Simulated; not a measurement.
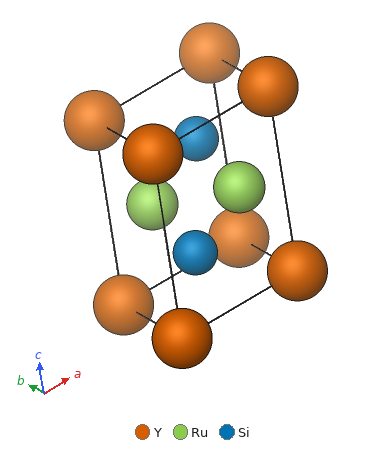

Crystal structure, spheres-only style, seen slightly off an axis. The wireframe shows the simulation cell.

The calculation used an electronic-structure code, DFT, PAW plane waves, PBE, with E_cut = 420 eV, the zone sampled with 7×7×7 points, Fermi-Dirac smearing of 0.1 eV, no spin polarisation.

Question: What net charge does each kind of atom have (Bader)?

Answer: Y +1.72 e; Si +0.16 e; Ru -1.02 e.

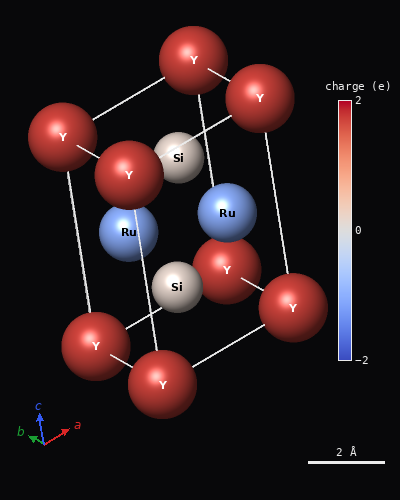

The atoms coloured by those charges.

Starting structure: a generated cell, made by putting these elements into a known structure type (the compound may or may not exist in this form). Atoms and cell were optimised with DFT, PAW plane waves, PBE.

Run time: the run behind this (5 atoms in its input) took 46 s on 2 threads of Intel Xeon 6975P-C (Granite Rapids). The host was shared, so the time is rough. The program was a development build.
